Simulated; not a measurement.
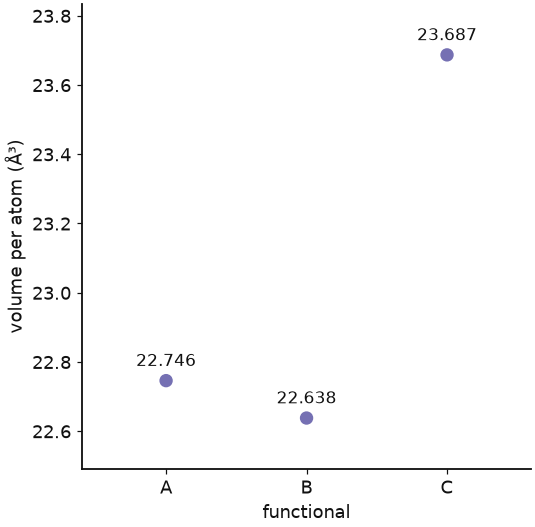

The figure shows the volume per atom by functional for GaAs. The labels are replaced by letters. In alphabetical order the cases are: PBE; PBEsol; r2SCAN.

Calculation: relaxed lattice of one prototype by several density functionals, zero stress, symmetry kept, spin-unpolarised plane waves.

prototype wurtzite; atoms in cell 4; periodic directions 3.

Question: Which letter stands for which functional?

Answer: A: r2SCAN (22.7 Å³); B: PBEsol (22.6 Å³); C: PBE (23.7 Å³).

Cost: 3 timed runs behind this (inputs of 4 atoms) needed 16 to 42 s of wall time each, on 2 threads of Arm Neoverse V1. The hosts were shared with other jobs. The program was a development build.
